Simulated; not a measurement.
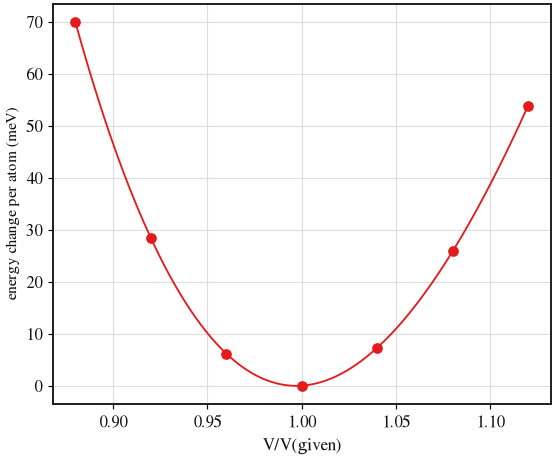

Plotted: energy change per atom against V/V(given).

Calculation: plane-wave DFT, scalar-relativistic PAW made under PBE with cores redone for the functional, no dispersion; the given relaxed cell is scaled uniformly, energy at zero smearing counts from the unscaled cell, pressure at the given Fermi-Dirac smearing is positive in compression. Level: PBE, no spin polarisation.

For which of these solids was it computed?
A. Rb, P6/mmm (No. 191), 91.6 Å³/atom
B. F, C2/c (No. 15), 19.5 Å³/atom
C. Ta, Im-3m (No. 229), 18.3 Å³/atom
D. Lu, P6_3/mmc (No. 194), 29.2 Å³/atom

D, Lu: energy change per atom from 0.00 meV to 69.97 meV, V0 29.09 Å³/atom, B0 46.5 GPa. The others give: Rb, energy change per atom from 0.00 meV to 14.11 meV, V0 91.8 Å³/atom, B0 2.72 GPa; F, energy change per atom from 0.00 meV to 37.37 meV, V0 19.49 Å³/atom, B0 34.1 GPa; Ta, energy change per atom from 0 meV to 189 meV, V0 18.29 Å³/atom, B0 194 GPa.

For F, limits of the calculation: bonds stretch with the cell, so the curve is stiffer than the relaxed crystal; no dispersion: the cell expands far past the measured one.

Cost: 28 timed runs behind this (PBE equation of state) took 4.1 to 43 s of wall time each (median 7.6 s), on one thread (processor not recorded). The program was a development build.
